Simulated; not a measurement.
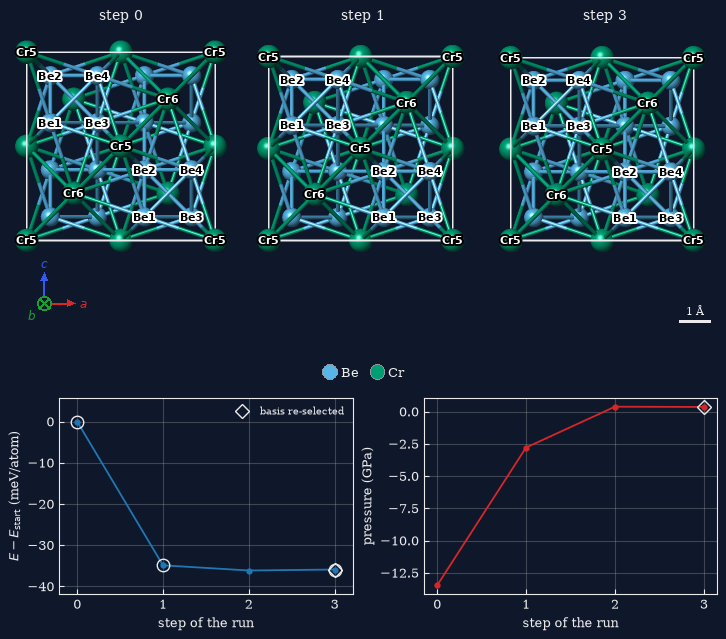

Frames of a relaxation of a crystal of Be$_{2}$Cr (built on the cubic Laves (C15)_227 type) (coarse preliminary run), marked on the history of the run. The picture is a ball-and-stick view of the conventional cell (4 times the calculation's cell), seen along the b axis. Lengths and directions refer to the drawn axes.

Case: cubic Laves (C15) type (Fd-3m, No. 227).

Level of theory: DFT PBE, scalar-relativistic, plane waves, PAW. (plane-wave cutoff 420 eV; k-point mesh 6 × 6 × 6; occupations gaussian; smearing width 0.1 eV; no spin polarisation; cell and atoms relaxed; force threshold 0.04 eV/Å; at most 70 steps)

Question: What happens along the run?

Answer: The energy falls by 35.9 meV per atom in 2 accepted moves (3 points after the start). All forces vanish by symmetry, so only the cell relaxes. Pressure: −13.47 GPa at the start and 0.36 GPa at the end. At 1 point the geometry stayed and the basis and grid were re-selected for the new cell (energy shift of 0.2 meV per atom at most each time). The atoms keep their places relative to the cell (all moves are under 0.005 Å). The drawn cell changes as follows: a = b = c 6.127 → 5.949 Å (−2.9 %); the volume changes by −8.5 %. Some distances before and after: Cr5–Cr6 2.653 → 2.576 Å, Be1–Cr5 2.540 → 2.466 Å, Be1–Be2 2.166 → 2.103 Å. The space group stays Fd-3m (No. 227). Cost: 6.5 s on 1 thread of Arm Neoverse V1 (shared host), peak memory 0.33 GiB. Energy changes below include the shifts from bases selected anew. From step 0 to 1: volume −6.9 %, energy −34.9 meV per atom. From step 1 to 3: volume −1.8 %, energy −1.0 meV per atom.
